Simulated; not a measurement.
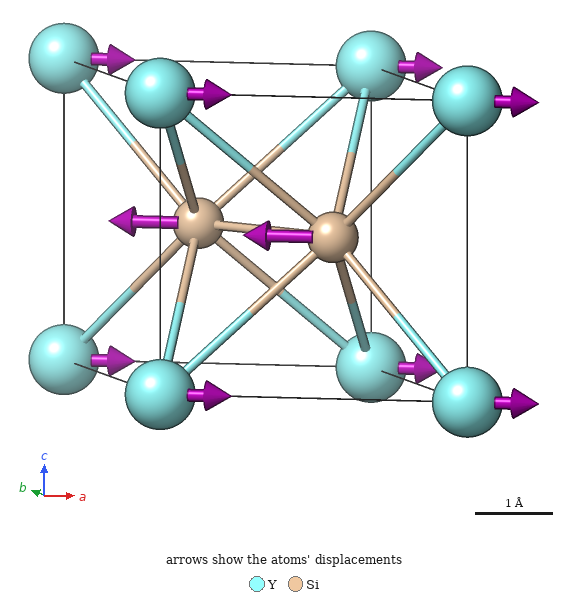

One vibrational mode of crystalline YSi$_{2}$ (a generated structure) at the zone centre. The purple arrows are the displacements of the atoms (eigenvector over the root of the mass), of arbitrary overall length and sign. Style: ball-and-stick. Shown: the cell of the calculation, slightly off an axis.

Method: DFT PBE, scalar-relativistic, plane waves, PAW. Settings: plane-wave cutoff 420 eV; k-point mesh 12 × 12 × 12; occupations fermi dirac; smearing width 0.15 eV; no spin polarisation.

The frequencies depend somewhat on the k-mesh and the smearing.

Describe the mode and give its frequency.

Answer. This is the E₁u mode (doubly degenerate; one member of the set is drawn) at 169 cm⁻¹, optical level 2 of 4, counted from below, infrared-active by symmetry. The Si sublattice moves against the Y sublattice, along a; the kinetic energy is shared as Si 61 %, Y 39 %. In this calculation the crystal has no gap, so free carriers would screen its infrared response.

Run time: the PBE phonon run behind this took 12 min (wall time) on one thread of Arm Neoverse N1, with a peak memory of 0.86 GiB. Launch command: `dft run input.yaml --threads 1 --pin off --max-ram 2560MiB --backend cpu --events-out ev --progress --plain --runs-dir out`. The host was shared, and the program was a development build.
